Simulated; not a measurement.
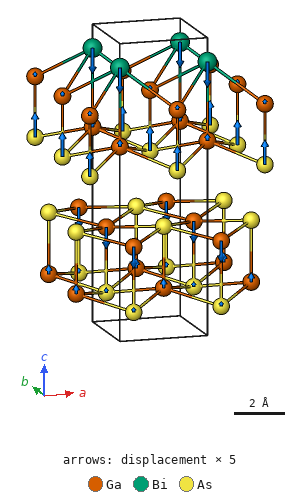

A relaxation of a crystal of Ga4BiAs3 (built on the Ca4GaSi3-25 type type). The starting structure is drawn; blue arrows show the displacements (the part carried along by the change of the cell is left out), magnified 5 times.

The picture is a ball-and-stick view of the cell of the calculation, reduced to other axes, seen slightly off an axis. Lengths and directions refer to the drawn axes.

Method: DFT, r2SCAN+rVV10, plane waves, PAW.

The input:
```yaml
crystal:
  lattice:
    - [3.7296947401, 0.0, 0.0]
    - [0.0, 3.6698660012, 0.0]
    - [0.0, 0.0, 12.2370800534]
  atoms:
    - { symbol: Ga, position: [0.0, 0.0, 0.3458385533] }
    - { symbol: Ga, position: [0.0, 0.5, 0.8302256543] }
    - { symbol: Ga, position: [0.5, 0.5, 0.1990841473] }
    - { symbol: Ga, position: [0.5, 0.0, 0.6493945955] }
    - { symbol: Bi, position: [0.0, 0.0, 0.0807611512] }
    - { symbol: As, position: [0.0, 0.5, 0.6227434256] }
    - { symbol: As, position: [0.5, 0.5, 0.4030220889] }
    - { symbol: As, position: [0.5, 0.0, 0.868931384] }
kpoints:
  mp_grid: { grid: [6, 6, 2] }
hamiltonian:
  xc: r2scan
  dispersion: rvv10
scf:
  occupations: { method: fermi_dirac, width: 0.03 }
relax:
  f_tol: 0.01
  cell: {}
  max_steps: 120
output:
  write_density: true
  write_potential: true
  elf: true
  volumetric_format: npy
```

Run as
```bash
dft run input.yaml --threads 4 --pin off --max-ram 4608MiB --backend cpu --events-out ev --progress --plain --runs-dir out
```

What happened in the run?

Answer. The atom that moves furthest relative to the cell is Bi5 (0.22 Å along −c). Largest moves by element: Bi 0.22 Å, As 0.21 Å, Ga 0.18 Å. The drawn cell changes as follows: a 3.670 → 3.675 Å (+0.1 %), b 3.730 → 3.677 Å (−1.4 %), c 12.237 → 12.900 Å (+5.4 %); the volume changes by +4.1 %. Some distances before and after: As6–As7 3.272 → 3.592 Å, Ga1–Bi5 3.244 → 3.140 Å, Ga3–Bi5 2.990 → 2.890 Å, Ga4–As8 2.686 → 2.603 Å. Bond angles that change, for instance: As6–Ga4–As6 165.8° → 158.8°, Ga4–As6–Ga4 165.8° → 158.8°, Bi5–Ga3–Bi5 122.1° → 128.1°. The space group stays Pmm2 (No. 25). After 6 accepted moves (8 points after the start) the energy has fallen by 0.186 eV per cell of the calculation. The largest force component goes from 0.66 to 0.0036 eV/Å. The pressure goes from 0.25 to 0.01 GPa. The line search rejected the trial step at point 3 of the run, counted from 0. At 1 point the geometry stayed and the basis and grid were re-selected for the new cell (energy shift of 2.3 meV per cell of the calculation at most each time).

The r2SCAN+rVV10 relaxation behind this (8 atoms in its input) took 3.1 min (wall time) on 4 threads of Arm Neoverse V2, with a peak memory of 1.1 GiB. The host was shared, and the program was a development build.
